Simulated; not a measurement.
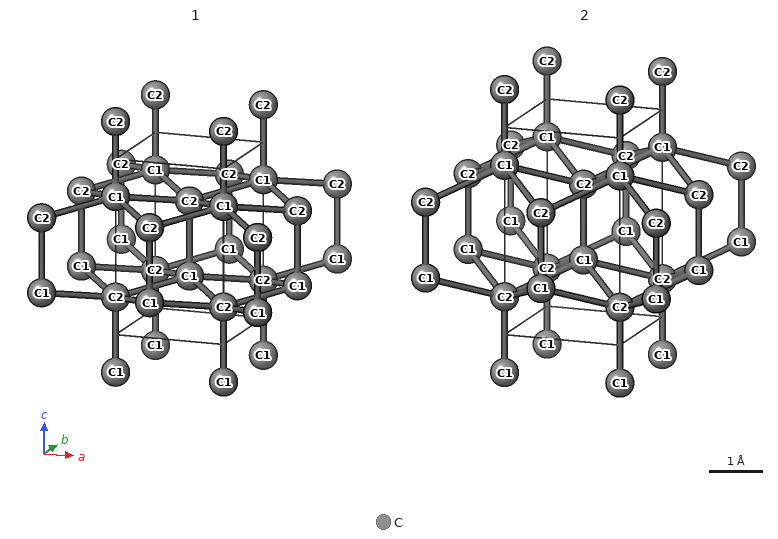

Two geometries of crystalline C (a generated structure, set up in I4/mmm) (coarse preliminary run), drawn at one scale. One is the start of a relaxation, the other its converged end. The picture is a ball-and-stick view of the conventional cell (2 times the calculation's cell), seen slightly off an axis. Lengths and directions refer to the drawn axes.

Method: DFT PBE, scalar-relativistic, plane waves, PAW. Set-up: plane-wave cutoff 420 eV; k-point mesh 10 × 10 × 10; occupations gaussian; smearing width 0.1 eV; no spin polarisation; cell and atoms relaxed; force threshold 0.04 eV/Å; at most 70 steps.

**Which of the two is the end point?**

Structure 2 is the relaxed one. The largest moves relative to the cell, 0.13 Å, are those of C1 and C2. C2 goes along −c. The volume changes by +34.6 %, with a = b 2.213 → 2.363 Å (+6.8 %), c 3.484 → 4.111 Å (+18.0 %). Among the contacts that change: C1–C2 1.996 → 2.607 Å, C1–C2 (another image) 1.585 → 1.760 Å, C1–C2 (another image) 1.488 → 1.504 Å. Bond angles that change, for instance: C2–C1–C2 161.5° → 143.4°, C2–C1–C2 99.2° → 108.3°, C2–C1–C2 88.5° → 84.4°. The space group stays I4/mmm (No. 139). Over 10 accepted moves (12 points after the start) the energy falls by 919 meV per atom. Largest force component: 3.4 eV/Å at the start, 0.00086 eV/Å at the end. The pressure goes from 165.00 to −0.04 GPa. At 2 points the geometry stayed and the basis and grid were re-selected for the new cell (energy shift of 35.9 meV per atom at most each time).

Cost: the PBE cell relaxation behind this (2 atoms in its input) took 12 s of wall time on one thread of Arm Neoverse V1, with a peak memory of 0.26 GiB. Launch command: `dft run input.yaml --threads 1 --pin off --max-ram 2560MiB --backend cpu --events-out ev --progress --plain --runs-dir out`. The host was shared, so the time is rough. The program was a development build.
